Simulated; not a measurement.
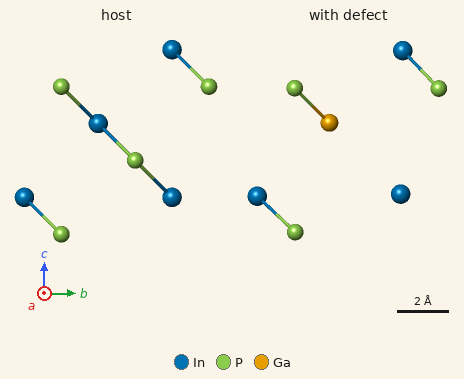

Left: perfect InP. Right: the same region with a pair of point defects, after relaxing the atoms in a supercell of 64 sites. Style: ball-and-stick. Shown: the atoms within 4.6 Å of one point, in a slice 3.4 Å thick across the line of sight, along the a axis.

Level of theory: DFT, PBEsol, PAW, plane waves. Set-up: plane-wave cutoff 420 eV; k-point mesh 1 × 1 × 1; mesh shifted by (0.25, 0.25, 0.25); collinear spin. Fermi-Dirac smearing of 0.01 eV. The axes drawn are those of the host's conventional cell.

**Which defect is it?**

An indium atom is replaced by gallium and a phosphorus atom is taken out (a vacancy), the two sites 2.5 Å apart.

The charge state of the cell is 0.

**How does the lattice respond?**

In the host the In atom has 4 P at 2.55 Å; the Ga atom ends with 3 P at 2.40 Å. Around the empty P site the host had 4 In at 2.55 Å; after relaxation the nearest atoms are 3 In at 2.24 to 2.26 Å, 1 Ga at 2.59 Å. Of the host's atoms, an indium atom moves furthest from its site, by 0.32 Å. The cell's net moment is 1.00 μB.

Time and hardware: the PBEsol relaxation behind this (63 atoms in its input) took 8.2 s of wall time on one NVIDIA GB200 GPU, with 8 threads of Arm Neoverse V2. The machine was shared, so the time is rough. The program was a development build.
